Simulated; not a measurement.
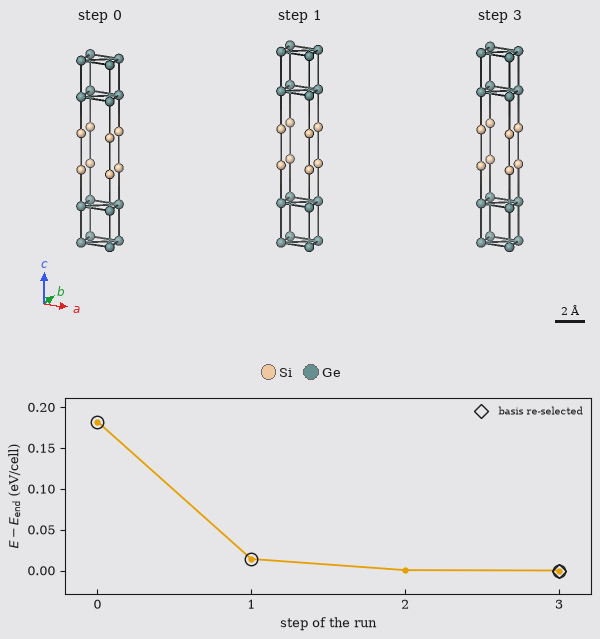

Frames of a relaxation of crystalline Si$_{2}$Ge$_{3}$ (a generated structure, set up in P6/mmm) (coarse preliminary run), marked on the history of the run. Style: ball-and-stick. Shown: the cell of the calculation, slightly off an axis.

Level of theory: DFT PBE, scalar-relativistic, plane waves, PAW. (plane-wave cutoff 420 eV; k-point mesh 6 × 6 × 2; occupations gaussian; smearing width 0.1 eV; no spin polarisation; cell and atoms relaxed; force threshold 0.04 eV/Å; at most 70 steps)

Q: Describe the path.

A: Over 2 accepted moves (3 points after the start) the energy falls by 0.182 eV per cell of the calculation. Largest force component: 0.45 eV/Å at the start, 0.027 eV/Å at the end. The pressure goes from 1.88 to 0.12 GPa. The SCF was repeated once at an unchanged geometry on a basis and grid sized afresh for the cell, which shifted the energy by 0.5 meV per cell of the calculation at most. The largest moves relative to the cell, 0.087 Å, are those of Ge atoms. By element the largest moves are Ge 0.087 Å, Si 0.060 Å. The drawn cell changes as follows: a = b 2.789 → 2.756 Å (−1.2 %), c 13.097 → 13.643 Å (+4.2 %); the volume changes by +1.7 %. Among the contacts that change: Ge–Ge 2.619 → 2.816 Å, Ge–Si 2.619 → 2.701 Å, Ge–Ge 2.789 → 2.756 Å. The space group stays P6/mmm (No. 191). The run took 16 s on 1 thread of Intel(R) Xeon(R) Processor @ 2.70GHz (shared host), peak memory 0.4 GiB. Energy changes below include the shifts from bases selected anew. From step 0 to 1: Ge atoms move most (0.10 Å), volume +1.2 %, energy −0.168 eV per cell of the calculation. From step 1 to 3: volume +0.5 %, energy −14.1 meV per cell of the calculation.

Limits of the set-up: the k-point mesh may be coarse for a cell with partly filled bands.
